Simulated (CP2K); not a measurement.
**Ge: 6 runs along one coordinate**

System: Ge (Pm-3m, 1 atom in the cell).
Method: Kohn-Sham DFT of a periodic cell, PBEsol, GTH-PBE with UZH-TZVP basis, no spin polarisation (CP2K 2026.2).

The 6 runs differ only in the geometry, by an even scaling of the cell at fixed fractional positions. The structure was built on a prototype by a generator; it need not be a known phase.

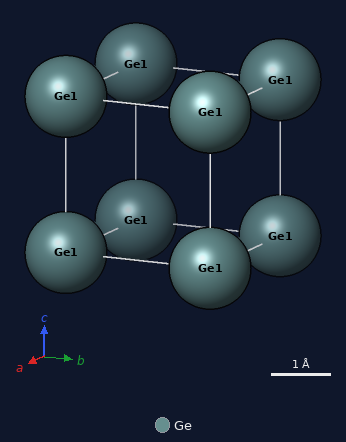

Figure 1. The structure of run 4 (spheres-only view of the cell of the calculation, seen at an oblique angle; atoms are numbered from 1 in the order of the input). An atom can appear more than once, as a periodic image.

**Input of run 4**
```
&GLOBAL
  PROJECT ge_eos
  RUN_TYPE ENERGY_FORCE
  PRINT_LEVEL LOW
&END GLOBAL
&FORCE_EVAL
  METHOD QS
  STRESS_TENSOR ANALYTICAL
  &DFT
    BASIS_SET_FILE_NAME BASIS_MOLOPT_UZH
    POTENTIAL_FILE_NAME POTENTIAL_UZH
    WFN_RESTART_FILE_NAME previous-RESTART.kp
    &MGRID
      CUTOFF 450
      REL_CUTOFF 60
      NGRIDS 4
    &END MGRID
    &QS
      METHOD GPW
      EPS_DEFAULT 1.0E-9
    &END QS
    &KPOINTS
      SCHEME MONKHORST-PACK 10 10 10
      GAMMA_CENTERED T
      SYMMETRY T
      SYMMETRY_BACKEND SPGLIB
    &END KPOINTS
    &SCF
      SCF_GUESS RESTART
      EPS_SCF 1.0E-6
      MAX_SCF 100
      ADDED_MOS 8
      CHOLESKY OFF
      EPS_EIGVAL 1.0E-7
      &DIAGONALIZATION ON
        ALGORITHM STANDARD
      &END DIAGONALIZATION
      &MIXING ON
        METHOD BROYDEN_MIXING
        ALPHA 0.4
        BETA 1.5
        NBUFFER 8
      &END MIXING
      &SMEAR ON
        METHOD FERMI_DIRAC
        ELECTRONIC_TEMPERATURE 580.23
      &END SMEAR
    &END SCF
    &XC
      &XC_FUNCTIONAL
        &GGA_X_PBE_SOL
        &END GGA_X_PBE_SOL
        &GGA_C_PBE_SOL
        &END GGA_C_PBE_SOL
      &END XC_FUNCTIONAL
    &END XC
    &PRINT
      &KPOINTS ON
      &END KPOINTS
      &MULLIKEN ON
      &END MULLIKEN
      &MO ON
        ENERGIES T
        OCCUPATION_NUMBERS T
        &EACH
          QS_SCF 0
        &END EACH
        ADD_LAST NUMERIC
      &END MO
    &END PRINT
  &END DFT
  &SUBSYS
    &CELL
      A 2.7284206556 0.0000000000 0.0000000000
      B 0.0000000000 2.7284206556 0.0000000000
      C 0.0000000000 0.0000000000 2.7284206556
      PERIODIC XYZ
    &END CELL
    &COORD
      SCALED
      Ge  0.0000000000 0.0000000000 0.0000000000
    &END COORD
    &KIND Ge
      BASIS_SET TZVP-MOLOPT-PBE-GTH-q4
      POTENTIAL GTH-PBE-q4
    &END KIND
    &PRINT
      &ATOMIC_COORDINATES ON
      &END ATOMIC_COORDINATES
      &CELL ON
      &END CELL
    &END PRINT
  &END SUBSYS
  &PRINT
    &FORCES ON
    &END FORCES
    &STRESS_TENSOR ON
    &END STRESS_TENSOR
  &END PRINT
&END FORCE_EVAL
```

Command:
```bash
OMP_NUM_THREADS=1 cp2k.psmp -i ge_eos.inp -o ge_eos.out
```

Run 2 differs from it as follows:
```diff
-      A 2.7284206556 0.0000000000 0.0000000000
-      B 0.0000000000 2.7284206556 0.0000000000
-      C 0.0000000000 0.0000000000 2.7284206556
+      A 2.6738375364 0.0000000000 0.0000000000
+      B 0.0000000000 2.6738375364 0.0000000000
+      C 0.0000000000 0.0000000000 2.6738375364
```

**Results, with one run withheld**

| run | volume per atom (Å³) | free energy per atom, from the lowest run given (meV) | pressure (GPa) |
| --- | --- | --- | --- |
| 1 | 18.718 | 12.99 | 4.39 |
| 2 | 19.116 | ? | ? |
| 3 | 19.515 | 0.00 | 0.91 |
| 4 | 20.311 | 2.95 | −1.98 |
| 5 | 20.709 | 9.41 | −3.19 |
| 6 | 21.108 | 18.71 | −4.27 |

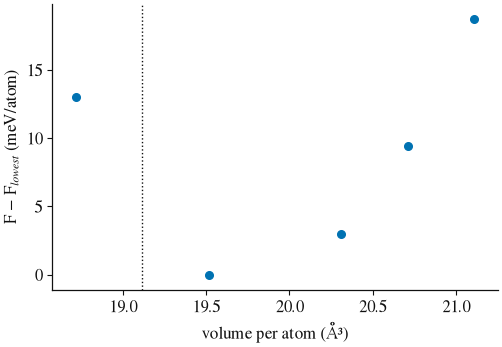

Figure 2. Free energy per atom of the runs given; the dotted line marks run 2.

What should run 2 give?

A cubic polynomial in V^(−2/3) (the Birch–Murnaghan form), fitted to the 5 runs given, misses them by at most 0.01 meV per atom. With x = V^(−2/3) − 0.13554 Å⁻², it reads F = 0.37444 − 1482.3 x + 5.4561e+05 x² + 9.9335e+05 x³ (meV per atom). At run 2 it gives 4.28 meV per atom, and the run itself gives 4.34. The slope of the fit gives a pressure −dF/dV of 2.58 GPa there, and the run prints 2.61 GPa. The fit has its minimum at 19.744 Å³ per atom, where V d²F/dV² gives 74.3 GPa: the bulk modulus at this level, since symmetry fixes the shape and the positions.

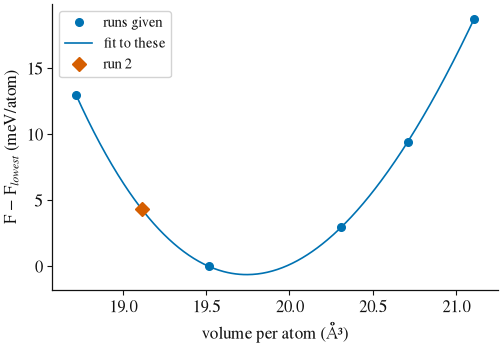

Figure 3. The fit and the withheld run.

**Some lines of the output (run 2)**
```
[...]
                        Smear method:                                FERMI_DIRAC
  Step     Update method      Time    Convergence         Total energy    Change
  Fermi energy:                                                 0.21631742941914
  Total energy:                                                -3.91694972936069
  Total energy (extrapolated to T->0):                         -3.91690467961952
 MO| E(Fermi):            0.216317 a.u.          5.886297 eV
 MO| Band gap:            0.027980 a.u.          0.761381 eV
 MO| Band gap:            0.028043 a.u.          0.763088 eV
 MO| Band gap:            0.136563 a.u.          3.716072 eV
 MO| Band gap:            0.138940 a.u.          3.780755 eV
 MO| Band gap:            0.139391 a.u.          3.793014 eV
 MO| Band gap:            0.260399 a.u.          7.085807 eV
 MO| Band gap:            0.283711 a.u.          7.720157 eV
 MO| Band gap:            0.285335 a.u.          7.764363 eV
```

Timing: 6 timed runs behind this (PBEsol single point) took 4.8 to 5.5 s of wall time each (median 5 s), on one thread of Arm Neoverse V2. The hosts were shared, so the times are rough.
